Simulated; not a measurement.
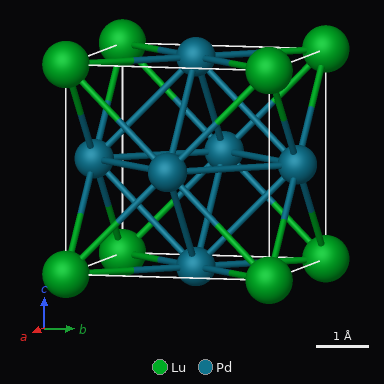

An orthographic ball-and-stick view of the structure, slightly off an axis. The edges of the conventional unit cell are marked.

LuPd3, Cu₃Au (L1₂) type, space group Pm-3m (No. 221), a = 4.088 Å, b = 4.088 Å, c = 4.088 Å, α = 90.00°, β = 90.00°, γ = 90.00°. Source of the structure: a structure type known for this compound. Earlier steps of the study may have refined or changed the cell and positions. The program was used for an electronic-structure calculation on it.

This one geometry was computed with an electronic-structure code (DFT, plane waves, PAW) at five levels of theory: LDA, r2SCAN, PBEsol, PBE with spin-orbit coupling and PBE.

> Which level gives the highest pressure at this volume, and what does that say about its equilibrium volume?

Highest: PBE with spin-orbit coupling (-0.2 GPa) and PBE (0.0 GPa), which points to the largest equilibrium volume. Lowest, with the smallest volume: LDA (-12.0 GPa). Levels within 0.5 GPa of each other can't be told apart.

> How does the band gap change with the level of theory?

All levels give a metal.

> Collect the results in a table.

| level | cutoff (eV) | k-mesh of the run's cell | gap (eV) | pressure (GPa) |
| --- | --- | --- | --- | --- |
| LDA | 420 | 8×8×8 | metal | -12.0 |
| r2SCAN | 500 | 8×8×8 | metal | -4.1 |
| PBEsol | 420 | 8×8×8 | metal | -7.3 |
| PBE with spin-orbit coupling | 420 | 8×8×8 | metal | -0.2 |
| PBE | 420 | 8×8×8 | metal | 0.0 |

Gaps are taken on the k-mesh, the band path or extra points of each run.

Wall times with 4 atoms in the input: LDA single point, 5.2 s; PBEsol single point, 5.3 s; r2SCAN single point, 15 s; PBE single point, 26 s; PBE single point with spin-orbit coupling, 55 s. They ran on 2 threads of Arm Neoverse V2. Launch command: `dft run input.yaml --threads 2 --pin off --max-ram 2662MiB --backend cpu --events-out ev --progress --plain --runs-dir out`. Each time covers all that its run computed. The hosts were shared, and the program was a development build.
